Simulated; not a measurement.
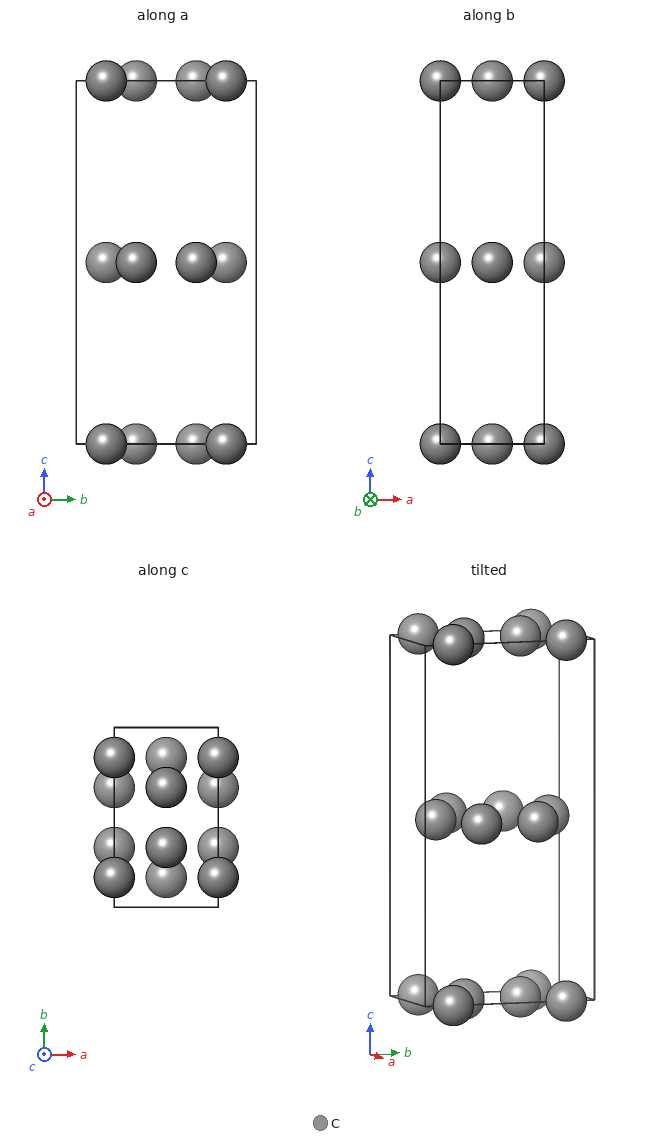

Spheres-only representation of a periodic structure, projected along the a axis, along the b axis, along the c axis and slightly off an axis. Thin lines show the conventional unit cell, with boundary atoms drawn in all their periodic places.

Lattice parameters: a = 2.466 Å, b = 4.272 Å, c = 8.621 Å, α = 90.00°, β = 90.00°, γ = 90.00°.

Record the structure as a table of Wyckoff sites.

Space group Fmmm (No. 69).
```csv
atom,site,x,y,z
C,8h,0.5000,0.6667,0.0000
```

Provenance: a structure type filled with this element by a generator (whether the element takes this form wasn't checked). The picture shows the end point of a geometry optimisation with DFT PBE, scalar-relativistic, plane waves, PAW.

Time and hardware: the PBE cell relaxation behind this (2 atoms in its input) took 14 s of wall time on one thread of Arm Neoverse V1, with a peak memory of 0.37 GiB. The host was shared, and the program was a development build.
